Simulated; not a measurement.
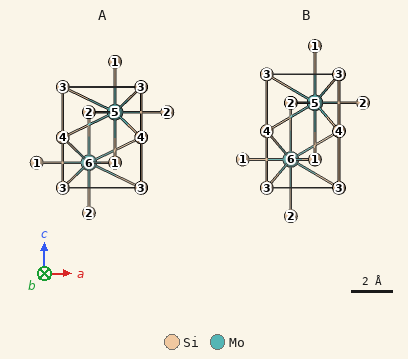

Two geometries of solid Si$_{2}$Mo (built on the Cs2Pt-194 type type), drawn at one scale. One is the start of a relaxation, the other its converged end. Style: ball-and-stick. Shown: the cell of the calculation, along the b axis.

Level of theory: DFT, PBEsol, plane waves, PAW. Set-up: plane-wave cutoff 420 eV; k-point mesh 6 × 6 × 4; occupations fermi dirac; smearing width 0.03 eV; no spin polarisation; cell and atoms relaxed; force threshold 0.01 eV/Å; at most 120 steps.

Q: Which geometry has the lower energy?

A: Structure A is the relaxed one. The atoms keep their places relative to the cell (all moves are under 0.005 Å). The volume changes by +4.8 %, with a = b 4.078 → 4.428 Å (+8.6 %), c 5.546 → 4.932 Å (−11.1 %). Near-neighbour distances that change, for instance: Si1–Mo5 2.773 → 2.466 Å, Si3–Si4 2.773 → 2.466 Å, Si1–Mo6 2.354 → 2.556 Å, Si3–Mo5 2.732 → 2.838 Å. The space group stays P6_3/mmc (No. 194). The energy falls by 188 meV per atom in 5 accepted moves (8 points after the start). All forces vanish by symmetry, so only the cell relaxes. The pressure goes from 14.23 to 0.00 GPa. The line search rejected the trial step at point 3 of the run, counted from 0. At 2 points the geometry stayed and the basis and grid were re-selected for the new cell (energy shift of 1.0 meV per atom at most each time). Cost: 12 s on 2 threads of Arm Neoverse V2 (shared host), peak memory 0.38 GiB.
